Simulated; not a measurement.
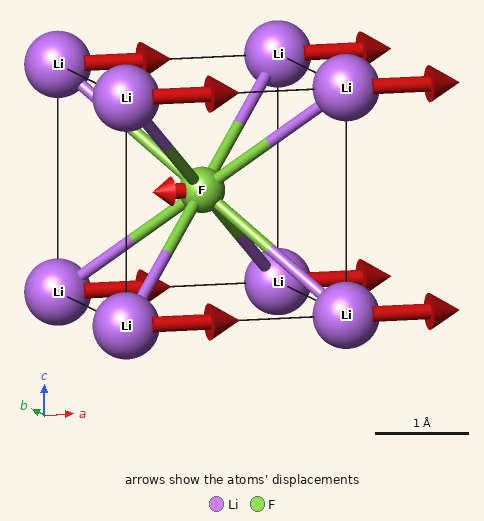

The lowest optical mode of a crystal of LiF (a generated structure) at a fixed volume, space group Pm-3m (No. 221), at the zone centre. The red arrows give the relative displacements of the atoms. The picture is a ball-and-stick view of the cell of the calculation, seen slightly off an axis.

Theory: DFT r2SCAN+D3(BJ), scalar-relativistic, plane waves, PAW. Settings: plane-wave cutoff 500 eV; k-point mesh 10 × 10 × 10; occupations fixed; no spin polarisation.

Frequencies are those without the non-analytic (LO–TO) term.

Is this crystal at a minimum with respect to the drawn distortion?

Answer. No. This is the T₁u mode (triply degenerate; one member of the set is drawn) at 64i cm⁻¹, the only optical level, infrared-active by symmetry. The Li sublattice moves against the F sublattice, along a; the kinetic energy is shared as Li 73 %, F 27 %. The frequency is imaginary, so the structure is unstable against this distortion. Freezing in the drawn pattern lowers the space group from Pm-3m to P4mm (No. 99). Its infrared intensity is 16 (D/Å)²/amu for the set. The value is the transverse one; the longitudinal partner lies at 596 cm⁻¹.

The r2SCAN+D3(BJ) phonon run behind this took 86 s on one thread of Intel Xeon at 2.5 GHz (Skylake/Cascade Lake), with a peak memory of 1.9 GiB. Launch command: `dft run input.yaml --threads 1 --pin off --max-ram 2560MiB --backend cpu --events-out ev --progress --plain --runs-dir out`. The host was shared, and the program was a development build.
